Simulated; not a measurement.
## Mending a single-point calculation on Hg

System: Hg (P6/mmm, 3 atoms in the cell).
Method of run A: DFT, PBE, plane waves, PAW, no spin polarisation.

Some settings of this run were made unusual or wrong on purpose. Text and figures count atoms from 1; the logs count them from 0 in places.

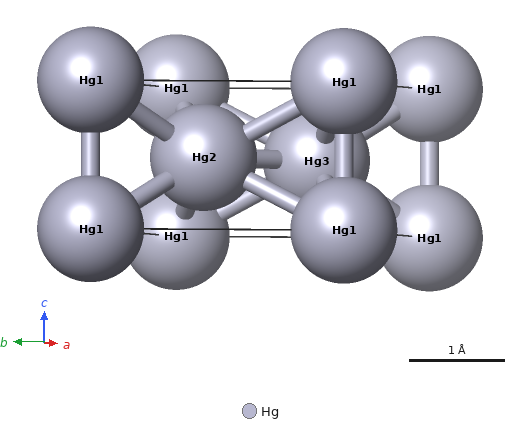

**Figure 1.** The structure (ball-and-stick view of the cell of the calculation, seen at an oblique angle; atoms are numbered from 1 in the order of the input). Near neighbours in the crystal (not all of them lie inside the picture): Hg has 14 Hg at 1.56 to 1.75 Å; Hg has 11 Hg at 1.56 to 1.75 Å.

The input, run A:
```yaml
crystal:
  lattice:
    - [2.71131159, 0.0, 0.0]
    - [-1.35565579, 2.34806471, 0.0]
    - [0.0, 0.0, 1.56407775]
  atoms:
    - { symbol: Hg, position: [0.0, 0.0, 0.0] }
    - { symbol: Hg, position: [0.3333333333, 0.6666666667, 0.5] }
    - { symbol: Hg, position: [0.6666666667, 0.3333333333, 0.5] }
kpoints:
  mp_grid: { grid: [7, 7, 10] }
scf:
  occupations: { method: fermi_dirac, width: 0.05 }
  max_iter: 60
hamiltonian:
  xc: pbe
  pseudopotentials: { kind: paw }
output:
  forces: true
  stress: true
  eigenvalues: true
  populations: true
```

Command:
```bash
dft run input.yaml --threads 1 --pin off --max-ram 3072MiB --backend cpu --events-out ev --progress --plain --runs-dir out
```

Hardware: 1 thread of Intel Xeon (Sapphire Rapids), 64 GiB of memory available, shared host.

Output, shortened to warnings, some set-up lines, iterations and results (run A):
```
Basis set: ecut = 420 eV, 203 PW (Γ), exchange–correlation on 40×40×24 points (8 copies of the dense FFT grid, shifted against one another)
Symmetry: 24 space group operations
k-points: 48 of 490
Initial density: superposition of atomic densities (neutral atoms: chi_scale 0, normalization atom), corrected by the library's trained network
[...]
SCF iter   1: F=—  HF=-47621.648722 eV  |F-HF|=—  |Δ(HF+E_count)|=         —  Δρ=1.71e1  dr2=7.93e3  ethr=1.77e-3  ⟨swp⟩=32.4  Hψ=26180  notcnv=0  defer=14
SCF iter   2: F=—  HF=-41255.953638 eV  |F-HF|=—  |Δ(HF+E_count)|=    6.37e3  Δρ=4.06e0  dr2=6.31e2  ethr=1.77e-3  ⟨swp⟩=13.5  Hψ=15733  notcnv=0  defer=63
SCF iter   3: F=—  HF=-40942.361384 eV  |F-HF|=—  |Δ(HF+E_count)|=    3.14e2  Δρ=7.50e-1  dr2=2.73e1  ethr=1.77e-3  ⟨swp⟩=8.2  Hψ=8350  notcnv=0  defer=60
SCF iter   4: F=—  HF=-40943.376846 eV  |F-HF|=—  |Δ(HF+E_count)|=    1.02e0  Δρ=3.96e-1  dr2=1.71e1  ethr=1.77e-3  ⟨swp⟩=7.7  Hψ=5647  notcnv=0  defer=56
SCF iter   5: F=—  HF=-40937.550051 eV  |F-HF|=—  |Δ(HF+E_count)|=    5.83e0  Δρ=4.81e-2  dr2=3.36e-2  ethr=1.77e-3  ⟨swp⟩=6.4  Hψ=4980  notcnv=0  defer=51
SCF iter   6: F=—  HF=-40937.637652 eV  |F-HF|=—  |Δ(HF+E_count)|=   8.76e-2  Δρ=5.38e-3  dr2=1.00e-3  ethr=5.60e-5  ⟨swp⟩=2.8  Hψ=3706  notcnv=0  defer=51
SCF iter   7: F=—  HF=-40937.638068 eV  |F-HF|=—  |Δ(HF+E_count)|=   4.16e-4  Δρ=1.70e-3  dr2=4.38e-5  ethr=1.67e-6  ⟨swp⟩=2.0  Hψ=3205  notcnv=0  defer=51
SCF iter   8: F=—  HF=-40937.638068 eV  |F-HF|=—  |Δ(HF+E_count)|=   9.46e-8  Δρ=1.57e-4  dr2=4.41e-7  ethr=7.30e-8  ⟨swp⟩=2.2  Hψ=2466  notcnv=0  defer=50
SCF iter   9: F=-40937.638068 eV  HF=-40937.638068 eV  |F-HF|=3.71e-10  |Δ(HF+E_count)|=   7.00e-8  Δρ=8.03e-6  dr2=9.42e-10  ethr=1.67e-10  ⟨swp⟩=11.1  Hψ=9096  notcnv=0
SCF 1 converged in 9 iterations: F = -40937.638068 eV  dr2 = 9.42e-10
SCF converged after 9 iterations
Free energy (F): -40937.638068 eV
Harris-Foulkes:  -40937.638068 eV  (|F-HF|=3.71e-10)
Internal energy: -40937.633753 eV  (E = F + TS)
E sigma→0 (E₀):  -40937.635911 eV
Entropy (-TS):   -0.004315 eV (-1.438 meV/atom)
Fermi energy:    134.804581 eV
--- Per-component energies (eV) ---
  E_band       = 4502.851248
  E_kinetic    = 2658.123591
  E_local      = 2984.319485  (includes V_loc(G=0)·N_el)
  E_nonlocal   = 495.496524
  E_hartree    = 467.613531
  E_xc         = -788.165737
  E_vxc        = -955.877770  (∫ρ·V_xc dr)
  E_paw        = -30054.197418  (= ΣΔE_a)
  E_vpaw       = -1614.440386  (= ΣTr[D̂ρ^β])
  E_aug_tail   = 0.003301  (compensation charges beyond the density's cutoff)
  E_ewald      = -16700.827030
  E_smearing   = -0.004315  (= −TS)
  E_closure    = 0.000000  (closes the sum)
  Σ components = -40937.638068   (vs F -40937.638068, Δ=0.00e0)
--- Forces (eV/Å), atoms counted from 1 ---
  atom   1  Hg     0.00000000     0.00000000     0.00000000
  atom   2  Hg     0.00000000    -0.00000000     0.00000000
  atom   3  Hg    -0.00000000     0.00000000     0.00000000
  max |Σ_I F_I| component: 0.00e0 eV/Å
--- Stress (GPa, compression-positive) ---
    15219.150367      -0.000000       0.000000
       -0.000000   15219.150367       0.000000
        0.000000       0.000000   16647.910448
  P = ⅓ Tr σ = 15695.4037 GPa (156954.037 kbar)
--- Löwdin populations: 3 sites ---
  site symbol       q [e]
     0     Hg     18.5905
     1     Hg     18.5231
     2     Hg     18.5231
  spilling = 0.072721 (of n_electrons = 60.000000)
```

What went wrong, and how is the input to be mended?

Answer. The input was spoiled on purpose: a lattice far too small (`crystal.lattice`). The atoms are squeezed together and the pressure is enormous. The program still converged; that alone doesn't make its numbers results for the intended system.

A run of the same system that converges differs from this input as follows (lines with − go, lines with + come):
```diff
-    - [2.71131159, 0.0, 0.0]
-    - [-1.35565579, 2.34806471, 0.0]
-    - [0.0, 0.0, 1.56407775]
+    - [5.1236383797, 0.0, 0.0]
+    - [-2.5618191899, 4.4372009966, 0.0]
+    - [0.0, 0.0, 2.9556797576]
-  max_iter: 60
```

Output, shortened to warnings, some set-up lines, iterations and results (run B):
```
Basis set: ecut = 420 eV, 1287 PW (Γ), exchange–correlation on 72×72×40 points (8 copies of the dense FFT grid, shifted against one another)
Symmetry: 24 space group operations
k-points: 48 of 490
Initial density: superposition of atomic densities (neutral atoms: chi_scale 0, normalization atom), corrected by the library's trained network
[...]
SCF iter   1: F=—  HF=-41439.979856 eV  |F-HF|=—  |Δ(HF+E_count)|=         —  Δρ=1.85e-3  dr2=2.53e-3  ethr=1.77e-3  ⟨swp⟩=6.4  Hψ=6390  notcnv=0  defer=3
SCF iter   2: F=—  HF=-41439.981568 eV  |F-HF|=—  |Δ(HF+E_count)|=   1.71e-3  Δρ=1.15e-3  dr2=1.15e-3  ethr=4.22e-6  ⟨swp⟩=2.1  Hψ=2896  notcnv=0  defer=13
SCF iter   3: F=—  HF=-41439.981375 eV  |F-HF|=—  |Δ(HF+E_count)|=   1.93e-4  Δρ=2.78e-4  dr2=6.75e-5  ethr=1.92e-6  ⟨swp⟩=2.0  Hψ=2460  notcnv=0  defer=13
SCF iter   4: F=—  HF=-41439.981373 eV  |F-HF|=—  |Δ(HF+E_count)|=   2.16e-6  Δρ=7.52e-5  dr2=5.12e-6  ethr=1.12e-7  ⟨swp⟩=2.9  Hψ=2917  notcnv=0  defer=13
SCF iter   5: F=—  HF=-41439.981373 eV  |F-HF|=—  |Δ(HF+E_count)|=   4.61e-7  Δρ=2.10e-5  dr2=4.87e-7  ethr=8.54e-9  ⟨swp⟩=2.2  Hψ=2676  notcnv=0  defer=13
SCF iter   6: F=-41439.981373 eV  HF=-41439.981373 eV  |F-HF|=1.27e-8  |Δ(HF+E_count)|=   1.60e-8  Δρ=5.82e-6  dr2=3.91e-8  ethr=1.67e-10  ⟨swp⟩=8.1  Hψ=7153  notcnv=0
SCF 1 converged in 6 iterations: F = -41439.981373 eV  dr2 = 3.91e-8
SCF converged after 6 iterations
Free energy (F): -41439.981373 eV
Harris-Foulkes:  -41439.981373 eV  (|F-HF|=1.27e-8)
Internal energy: -41439.975386 eV  (E = F + TS)
E sigma→0 (E₀):  -41439.978379 eV
Entropy (-TS):   -0.005986 eV (-1.995 meV/atom)
Fermi energy:    15.912058 eV
--- Per-component energies (eV) ---
  E_band       = -1102.362470
  E_kinetic    = 1817.018955
  E_local      = -7256.781867  (includes V_loc(G=0)·N_el)
  E_nonlocal   = 216.262789
  E_hartree    = 3119.707579
  E_xc         = -664.147215
  E_vxc        = -790.745730  (∫ρ·V_xc dr)
  E_paw        = -29834.344852  (= ΣΔE_a)
  E_vpaw       = -1327.539543  (= ΣTr[D̂ρ^β])
  E_aug_tail   = 0.002778  (compensation charges beyond the density's cutoff)
  E_ewald      = -8837.693552
  E_smearing   = -0.005986  (= −TS)
  E_closure    = 0.000000  (closes the sum)
  Σ components = -41439.981373   (vs F -41439.981373, Δ=0.00e0)
--- Forces (eV/Å), atoms counted from 1 ---
  atom   1  Hg     0.00000000     0.00000000     0.00000000
  atom   2  Hg    -0.00000000    -0.00000000     0.00000000
  atom   3  Hg     0.00000000     0.00000000     0.00000000
  max |Σ_I F_I| component: 9.25e-18 eV/Å
--- Stress (GPa, compression-positive) ---
        8.765410       0.000000       0.000000
        0.000000       8.765410       0.000000
        0.000000       0.000000       8.968942
  P = ⅓ Tr σ = 8.8333 GPa (88.333 kbar)
--- Löwdin populations: 3 sites ---
  site symbol       q [e]
     0     Hg     19.7298
     1     Hg     19.6947
     2     Hg     19.6947
  spilling = 0.014681 (of n_electrons = 60.000000)
```

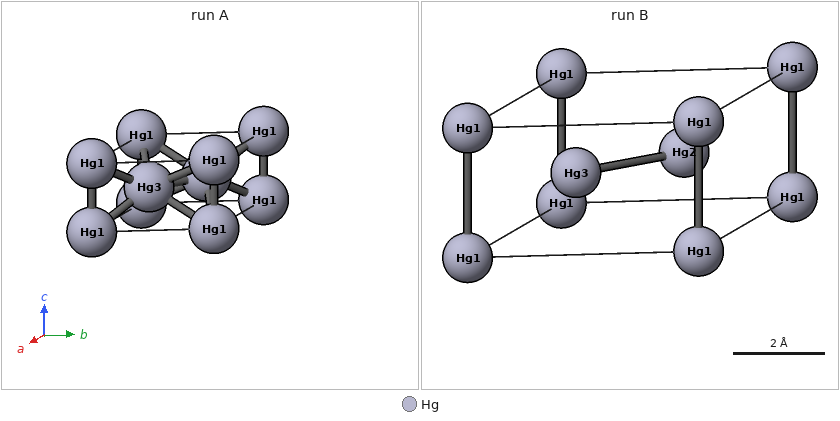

**Figure 2.** The two input geometries at one scale (ball-and-stick view of the cell of the calculation, seen slightly off an axis). The atoms keep their places relative to the cell (all moves are under 0.005 Å). The volume changes by +574.8 %, with a = b 2.711 → 5.124 Å (+89.0 %), c 1.564 → 2.956 Å (+89.0 %). Among the contacts that change: Hg1–Hg2 1.750 → 3.307 Å, Hg2–Hg3 1.565 → 2.958 Å, Hg1–Hg1 1.564 → 2.956 Å.

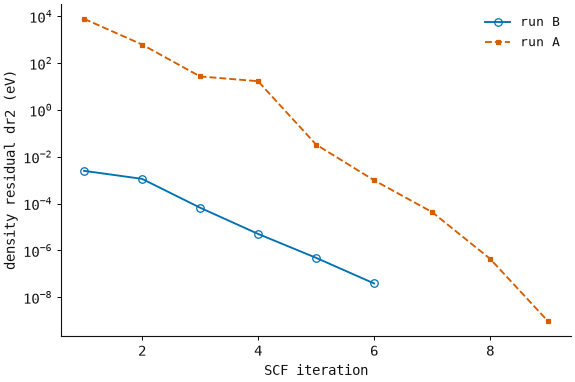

**Figure 3.** Convergence of the two runs: density residual dr2 against the SCF iteration. Run B takes 6 iterations in all, and run A takes 9.

The two runs side by side:

| quantity | run A | run B |
| --- | --- | --- |
| outcome | converged | converged |
| free energy per atom (eV) | −13645.8794 | −13813.3271 |
| energy per atom, smearing taken to zero (eV) | −13645.8786 | −13813.3261 |
| pressure (GPa) | 15695.40 | 8.83 |
| volume per atom (Å³) | 3.32 | 22.40 |
| largest force (eV/Å) | 0.000 | 0.000 |
| SCF iterations | 9 | 6 |
| irreducible k-points | 48 | 48 |
| plane waves at Γ | 203 | 1287 |
| wall time (shared host) | 2.8 s | 3.8 s |

With the same functional and potentials, run B lies 167447.8 meV per atom lower. The pressure goes from 15695.40 to 8.83 GPa. The volume per atom goes from 3.32 to 22.40 Å³. The SCF takes 6 iterations against 9. The plane waves at Γ go from 203 to 1287.

Notes on run B: Spin–orbit coupling is left out, which matters for Hg. The cell is under a pressure of 8.8 GPa at this level, so it is not at its volume of zero pressure.
